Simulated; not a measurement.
System: AlN.

```
Al N
1.0
     8.06633    0.00000    0.00000
     0.00000    2.85195    0.00000
     0.00000    0.00000    2.85193
Al N
4 4
Direct
  0.87500 0.25000 0.25000
  0.12500 0.75000 0.75000
  0.62500 0.75000 0.75000
  0.37500 0.25000 0.25000
  0.62500 0.25000 0.25000
  0.37500 0.75000 0.75000
  0.87500 0.75000 0.75000
  0.12500 0.25000 0.25000
```

Space group Fm-3m (the run itself found Immm); a cell that goes back to a database of computed crystals (as listed there, or changed since), not necessarily the ambient phase; started from the GeS-62 prototype, which need not be the ambient phase.

Method: DFT, r2SCAN+rVV10, plane waves, PAW.

What can the converged valence pseudo-density and electron localisation function tell about the bonding?

Al–N (2.02 Å): ρ is about 0.54 e/Å³ halfway; the ELF peaks at about 0.85 in the valence shell of N, 0.8 Å from its nucleus, and is about 0.80 at the midpoint.

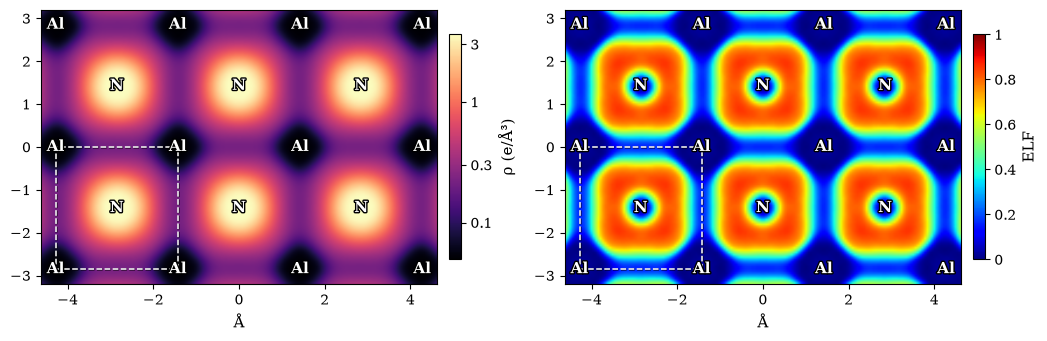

Computed valence pseudo-density and electron localisation function on the (100) plane of the calculation cell, in this order. 

In a PAW calculation such maps are meaningful between the atoms, not at the nuclei.

The r2SCAN+rVV10 relaxation behind this (8 atoms in its input) needed 31 s of wall time on 2 threads of AMD EPYC 7R13 (Zen 3), with a peak memory of 0.79 GiB. The command was `dft run input.yaml --threads 2 --pin off --max-ram 18432MiB --backend cpu --events-out ev --progress --plain --runs-dir out`. The host was shared, and the program was a development build.
